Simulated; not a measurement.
**Zn2TeS: single-point calculation**

Zn2TeS (P-4m2, 4 atoms in the cell), set up with DFT, PBE, plane waves, PAW.

The structure was built on a prototype by a generator; it need not be a known phase. The geometry comes from this level: r2SCAN.

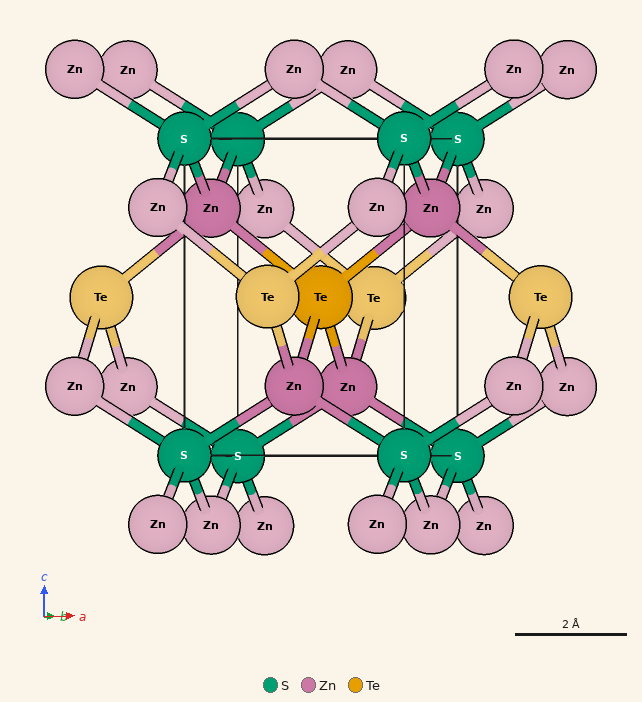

Figure 1. The input geometry (ball-and-stick view of the cell of the calculation, seen at an oblique angle; neighbours outside the cell are drawn fainter).

The input
```yaml
crystal:
  lattice:
    - [4.0824694091, 0.0, 0.0]
    - [0.0, 4.0824694091, 0.0]
    - [0.0, 0.0, 5.7243019582]
  atoms:
    - { symbol: S, position: [0.0, 0.0, 0.0] }
    - { symbol: Zn, position: [0.0, 0.5, 0.7813421481] }
    - { symbol: Te, position: [0.5, 0.5, 0.5] }
    - { symbol: Zn, position: [0.5, 0.0, 0.2186578519] }
kpoints:
  mp_grid: { grid: [4, 4, 4] }
hamiltonian:
  xc: pbe
scf:
  occupations: { method: fixed }
  n_extra_bands: 5
  max_iter: 88
output:
  forces: true
  stress: true
  eigenvalues: true
total_charge: -1
```

Run on 4 CPU threads, shared host.

Command:
```bash
dft run input.yaml --threads 4 --pin off --max-ram 3686MiB --backend cpu --events-out ev --progress --plain --runs-dir out
```

Output
```
Error: inconsistent input (scf.occupations.method, magnetization): a σ = 0 step fill (method: fixed, or a smearing width below the step floor) cannot realise an odd electron count (47) without a locked total moment — the per-k integer fill puts the same N_el/2 bands in each spin channel; set magnetization.spin_polarized: true with magnetization.spin_locking.lock_magnetization: hard and an odd magnetization.initial_magnetization (the unpaired electron then fills one channel), or use a smearing method with a finite width, such as fermi_dirac
```

What the run reported

```csv
quantity,value
outcome,refused by the program
space group (tolerance 0.01 Å),P-4m2 (115)
```

Some settings of this run were drawn to be unusual or wrong. The program refused the input: “inconsistent input (scf.occupations.method, magnetization): a σ = 0 step fill (method: fixed, or a smearing width below the step floor) cannot realise an odd electron count (47) without a locked total moment — the per-k integer fill puts the same N_el/2 bands in each spin channel …”

Cost: the run behind this (4 atoms in its input) lasted 0.04 s of wall time on 4 threads (processor not recorded). The program was a development build.
